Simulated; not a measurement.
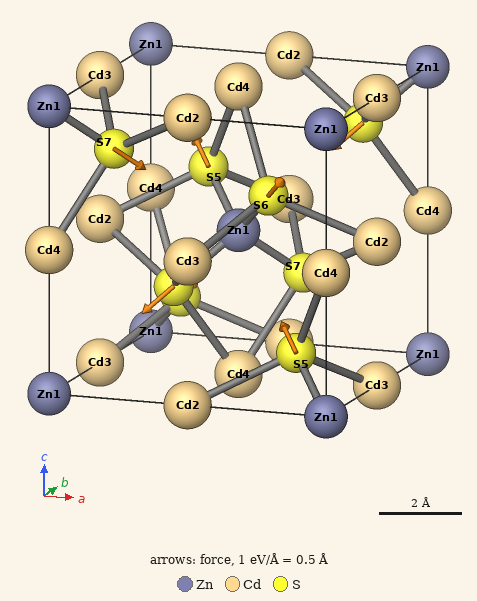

Starting geometry of a crystal of ZnCd$_{3}$S$_{4}$ (built on the NbTl3S4-217 type type) with the computed forces as orange arrows. Style: ball-and-stick. Shown: the conventional cell (2 times the calculation's cell), slightly off an axis. Lengths and directions refer to the drawn axes.

The calculation used DFT, PBEsol, plane waves, PAW.

The input:
```yaml
crystal:
  lattice:
    - [-3.62828677, 3.62828677, 3.62828677]
    - [3.62828677, -3.62828677, 3.62828677]
    - [3.62828677, 3.62828677, -3.62828677]
  atoms:
    - { symbol: Zn, position: [0.0, 0.0, 0.0] }
    - { symbol: Cd, position: [0.0, 0.5, 0.5] }
    - { symbol: Cd, position: [0.5, 0.0, 0.5] }
    - { symbol: Cd, position: [0.5, 0.5, 0.0] }
    - { symbol: S, position: [0.34217077, 0.0, 0.0] }
    - { symbol: S, position: [0.0, 0.34217077, 0.0] }
    - { symbol: S, position: [0.0, 0.0, 0.34217077] }
    - { symbol: S, position: [0.65782923, 0.65782923, 0.65782923] }
kpoints:
  mp_grid: { grid: [4, 4, 4] }
hamiltonian:
  xc: pbesol
scf:
  occupations: { method: fermi_dirac, width: 0.03 }
relax:
  f_tol: 0.01
  cell: {}
  max_steps: 120
output:
  write_density: true
  write_potential: true
  elf: true
  volumetric_format: npy
```

Command:
```bash
dft run input.yaml --threads 2 --pin off --max-ram 20275MiB --backend cpu --events-out ev --progress --plain --runs-dir out
```

Is this structure relaxed? If not, where do the atoms go?

It isn't relaxed: the largest force vector, on S atoms, is 2.15 eV/Å. The atoms end up moving mostly along the starting forces (cosine between the two patterns 1.00). The largest moves relative to the cell, 0.32 Å, are those of S5, S6, S7 and S8. S6 goes along [1 −1 1]. Zn and Cd stay in place. Cell: a = b = c 7.257 → 6.664 Å (−8.2 %). Volume −22.5 %. Near-neighbour distances that change, for instance: Cd2–S5 3.597 → 3.131 Å, Cd2–S5 (another image) 2.963 → 2.746 Å, Zn1–S5 2.150 → 2.298 Å. Bond angles that change, for instance: S5–Cd4–S6 72.7° → 86.2°, S5–Cd4–S7 130.5° → 122.2°, Zn1–S7–Cd2 88.9° → 82.2°. The space group stays I-43m (No. 217). The energy falls by 2.511 eV per cell of the calculation in 5 accepted moves (6 points after the start). Largest force component: 1.2 eV/Å at the start, 0.0011 eV/Å at the end. Pressure: −5.04 GPa at the start and −0.03 GPa at the end. At 1 point the geometry stayed and the basis and grid were re-selected for the new cell (energy shift of 6.7 meV per cell of the calculation at most each time). Cost: 16 s on 2 threads of AMD EPYC 7R13 Processor (Zen 3), on a shared host, peak memory 0.52 GiB.
